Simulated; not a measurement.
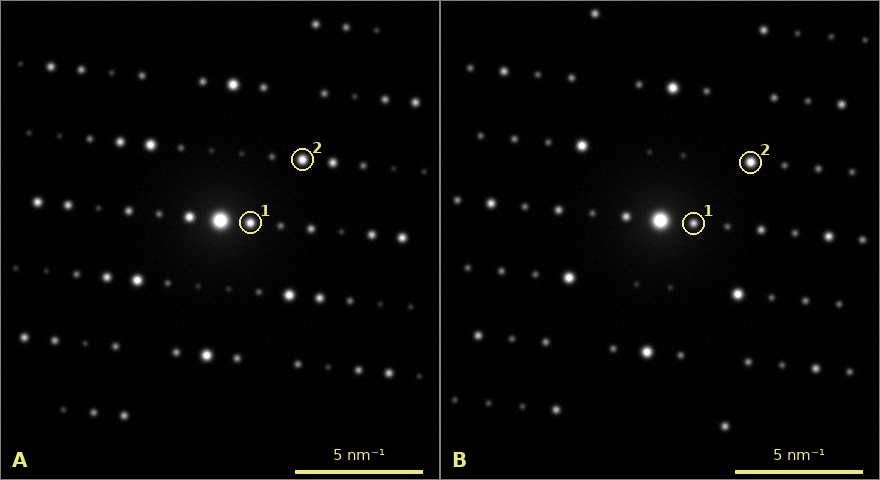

Kinematic electron diffraction patterns (120 kV, B = 0.5 Å², same scale) along [010] of the run's own cell, for the start and the end of one relaxation of Ca2CuCl2O2 with DFT, PAW plane waves, pbesol. k mesh 6×6×6. The start is a generated model structure, and the relaxation ends in the nearest stationary point of its symmetry, not necessarily the ground state. Spot 1 is 0 0 -1 and spot 2 is -1 0 -3 in both.

Start structure:

```yaml
crystal:
  lattice:
    - [0.00000, 3.72975, 0.00000]
    - [3.72975, 0.00000, 0.00000]
    - [1.86487, 1.86487, -8.30843]
  atoms:
    - { symbol: Cu, position: [0.00000, 0.00000, 0.00000] }
    - { symbol: O, position: [0.50000, 0.00000, 0.00000] }
    - { symbol: O, position: [0.00000, 0.50000, 0.00000] }
    - { symbol: Ca, position: [0.40970, 0.40970, 0.18060] }
    - { symbol: Ca, position: [0.59030, 0.59030, 0.81940] }
    - { symbol: Cl, position: [0.17070, 0.17070, 0.65860] }
    - { symbol: Cl, position: [0.82930, 0.82930, 0.34140] }
```

Q: Which pattern belongs to the start structure, and which to the relaxed one?

A: A is the start: its cell gives d(1) = 8.308 Å, d(2) = 2.481 Å and an angle of 41.7°. B is the relaxed structure, with d(1) = 7.476 Å (-10.0 %), d(2) = 2.355 Å (-5.1 %) and 38.0°.

Q: Name reflections whose intensity changes strongly on relaxation.

A: 1 0 -1 fades out of sight; 1 0 -3 goes from 32 to 2.8 % of the strongest spot; 0 0 1 goes from 61 to 23 % of the strongest spot; 2 0 0 goes from 9.8 to 4.8 % of the strongest spot.

Q: Summarise the relaxation behind the change.

A: The volume changed by -5.5 % to 15.61 Å³ an atom; with the mean shift removed, the atoms moved by up to 0.21 Å relative to the cell; the space group stayed I4/mmm (No. 139); the free energy fell by 26 meV an atom. Relaxed cell: a = 3.823 Å, b = 3.823 Å, c = 7.950 Å, α = 76.09°, β = 76.09°, γ = 90.00°.

Time and hardware: the run behind this (7 atoms in its input) needed 52 s of wall time on 2 threads (processor not recorded). Launch command: `dft run input.yaml --threads 2 --pin off --max-ram 2560MiB --backend cpu --events-out ev --progress --plain --runs-dir out`. The program was a development build.
